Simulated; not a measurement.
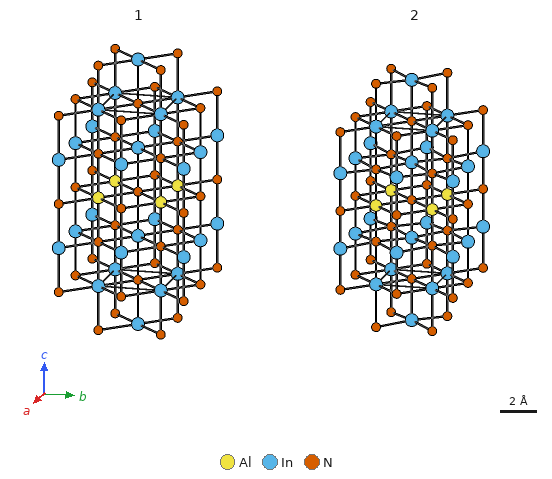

Two geometries of crystalline AlIn3N4 (a generated structure, set up in P4/mmm) (coarse preliminary run), drawn at one scale. One is the start of a relaxation, the other its converged end. The picture is a ball-and-stick view of the cell of the calculation, seen slightly off an axis.

Level of theory: DFT PBE, scalar-relativistic, plane waves, PAW. Settings: plane-wave cutoff 420 eV; k-point mesh 6 × 6 × 2; occupations gaussian; smearing width 0.1 eV; no spin polarisation; cell and atoms relaxed; force threshold 0.04 eV/Å; at most 70 steps.

Question: Which one is relaxed?

Answer: Structure 2 is the relaxed one. The largest moves relative to the cell, 0.19 Å, are those of N atoms. By element the largest moves are N 0.19 Å, In 0.10 Å. Al stays in place. Cell: a = b 3.612 → 3.251 Å (−10.0 %), c 10.216 → 9.139 Å (−10.5 %). Volume −27.5 %. Among the contacts that change: Al–N 2.554 → 2.091 Å, In–N 2.554 → 2.182 Å, Al–N 2.554 → 2.299 Å, In–N 2.554 → 2.301 Å. Among the angles between lasting bonds that change: In–N–In 180.0° → 175.4°, N–In–N 180.0° → 175.4°, N–In–N 90.0° → 87.7°. The space group stays P4/mmm (No. 123). Over 5 accepted moves (6 points after the start) the energy falls by 4.340 eV per cell of the calculation. Largest force component: 0.55 eV/Å at the start, 0.031 eV/Å at the end. Pressure: −25.37 GPa at the start and −0.35 GPa at the end. At 1 point the geometry stayed and the basis and grid were re-selected for the new cell (energy shift of 26.7 meV per cell of the calculation at most each time). Cost: 39 s on 1 thread of Arm Neoverse V2, with other jobs on the host, peak memory 0.41 GiB.
